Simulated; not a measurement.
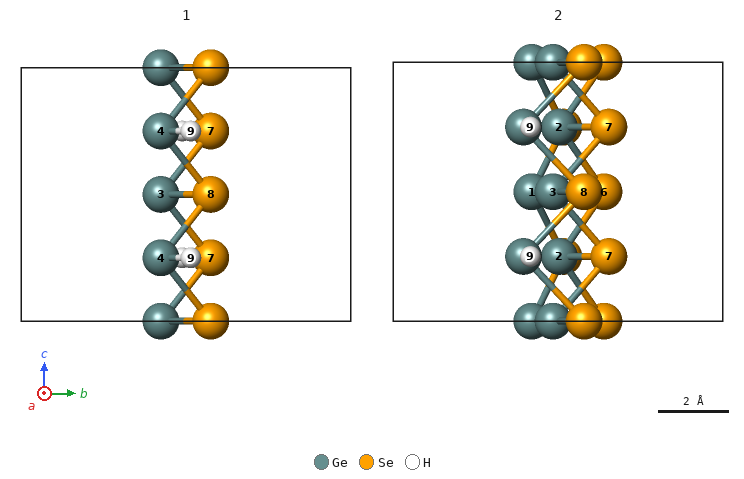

Two geometries of a wire of composition Ge2HSe2, drawn at one scale. One is the start of a relaxation, the other its converged end. The picture is a ball-and-stick view of the 2 repeat of the cell, with the vacuum cut short, seen along the a axis.

Theory: DFT PBE, scalar-relativistic, plane waves, PAW. (plane-wave cutoff 420 eV; k-point mesh 1 × 1 × 15; occupations gaussian; smearing width 0.05 eV; no spin polarisation; cell relaxed at fixed a, b, alpha, beta, gamma; force threshold 0.02 eV/Å; at most 45 steps)

**Which geometry has the lower energy?**

Structure 2 is the relaxed one. Case: zigzag ribbon, 4 formula units a period, edges capped with H. The largest move relative to the centre of the atoms is that of an H atom, 1.10 Å. Largest moves by element: H 1.10 Å, Ge 0.80 Å, Se 0.76 Å. Along the periodic axis the drawn cell goes c 7.339 → 7.494 Å (+2.1 %). Near-neighbour distances that change, for instance: Ge–Se 2.563 → 2.470 Å, Ge–Se 2.563 → 2.493 Å, Ge–Se 2.563 → 2.629 Å, Ge–H 1.540 → 1.598 Å. Among the angles between lasting bonds that change: Ge–Se–Ge 91.4° → 81.5°, Ge–Se–Ge 91.4° → 85.2°, Se–Ge–Se 91.4° → 96.3°. Over 20 accepted moves (25 points after the start) the energy falls by 0.211 eV per cell of the calculation. The largest force component goes from 0.88 to 0.0047 eV/Å. The line search rejected the trial steps at points 17, 19, 21, 23 of the run, counted from 0. At 1 point the geometry stayed and the basis and grid were re-selected for the new cell (energy shift of 1.0 meV per cell of the calculation at most each time). Cost: 7.9 min on 4 threads of Intel(R) Xeon(R) Platinum 8375C CPU @ 2.90GHz (Ice Lake), on a shared host, peak memory 1.8 GiB.
